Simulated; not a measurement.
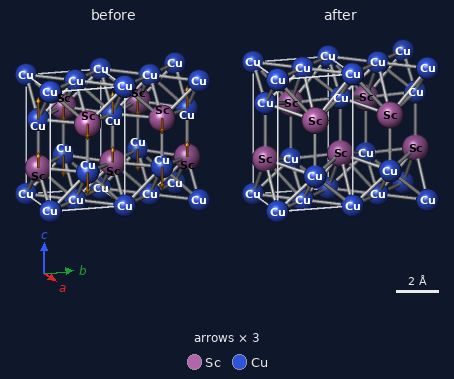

The structure of a crystal of ScCu₂ (a generated structure, set up in P4/nmm) before (left) and after (right) a relaxation, at one scale. The orange arrows give the displacements (the part carried along by the change of the cell is left out), 3 times their true length.

A ball-and-stick model of the cell of the calculation, repeated 1 × 2 × 1 with one cell outlined, seen slightly off an axis.

All numbers below come from DFT, PAW plane waves, PBE.

Input
```yaml
crystal:
  lattice:
    - [3.798049, 0.0, 0.0]
    - [0.0, 3.798049, 0.0]
    - [0.0, 0.0, 5.957763]
  atoms:
    - { symbol: Sc, position: [0.0, 0.5, 0.709] }
    - { symbol: Sc, position: [0.5, 0.0, 0.291] }
    - { symbol: Cu, position: [0.0, 0.0, 0.0] }
    - { symbol: Cu, position: [0.5, 0.5, 0.0] }
    - { symbol: Cu, position: [0.0, 0.5, 0.303] }
    - { symbol: Cu, position: [0.5, 0.0, 0.697] }
  symmetry: { tolerance: 0.0003 }
kpoints:
  mp_grid: { grid: [5, 5, 3], shift: [0, 0, 0] }
magnetization:
  spin_polarized: false
scf:
  occupations: { method: fermi_dirac }
  algorithm: direct_min
  convergence: { dr2_threshold: 1.0e-06 }
hamiltonian:
  pseudopotentials: { kind: paw }
  xc: pbe
basis:
  ecutwfc: 420
output:
  forces: true
  stress: true
  eigenvalues: true
relax:
  max_steps: 40
  cell: {}
```

Run as
```bash
dft run input.yaml --threads 1 --pin off --max-ram 2560MiB --backend cpu --events-out ev --progress --plain --runs-dir out
```

> What changed between the two?

The largest moves relative to the cell, 0.38 Å, are those of Cu5 and Cu6. Cu5 goes along −c. By element the largest moves are Cu 0.38 Å, Sc 0.27 Å. The drawn cell changes as follows: a = b 3.798 → 3.829 Å (+0.8 %), c 5.958 → 6.586 Å (+10.5 %); the volume changes by +12.4 %. Some distances before and after: Sc1–Cu5 2.419 → 2.783 Å, Sc1–Cu3 2.571 → 2.906 Å, Cu3–Cu5 2.620 → 2.506 Å, Sc1–Cu6 2.687 → 2.767 Å. The space group stays P4/nmm (No. 129). The energy falls by 261 meV per atom in 7 accepted moves (9 points after the start). The largest force component goes from 1.7 to 0.0017 eV/Å. Pressure: 17.01 GPa at the start and 0.01 GPa at the end. At 2 points the geometry stayed and the basis and grid were re-selected for the new cell (energy shift of 1.6 meV per atom at most each time).

The run behind this (6 atoms in its input) took 71 s of wall time on one thread (processor not recorded). The program was a development build.
